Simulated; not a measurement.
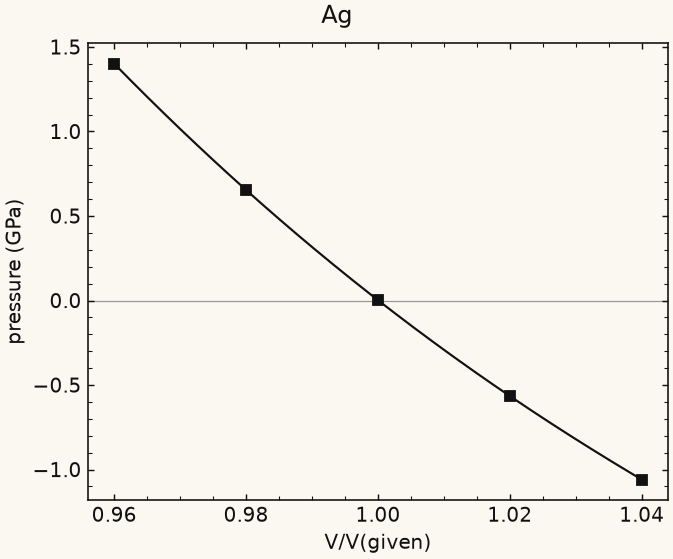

Plotted: pressure against V/V(given) for Ag, space group Fd-3m (No. 227).

Cell as given: a = 4.396 Å, b = 4.396 Å, c = 4.396 Å, α = 60.00°, β = 60.00°, γ = 60.00°; 2 atoms.

Computed with an electronic-structure code: periodic Kohn-Sham DFT of a crystal at fixed atoms, scaled to the stated factor times the given cell; pressure positive in compression. Level: PBE.

method frozen-core PAW; relativity scalar; k mesh 11×11×11; occupations Fermi–Dirac; smearing width 0.05 eV; wave cutoff 420 eV; PAW set soft_2.

V(given) is 30.03 Å³/atom.

Tabulate the plotted points.

```csv
V/V(given),pressure (GPa)
0.96,1.401
0.98,0.654
1.00,0.002
1.02,-0.565
1.04,-1.059
```

Timing: 5 timed runs behind this (inputs of 2 atoms) took 4.2 to 18 s of wall time each (median 4.5 s), on one thread (processor not recorded). The program was a development build.
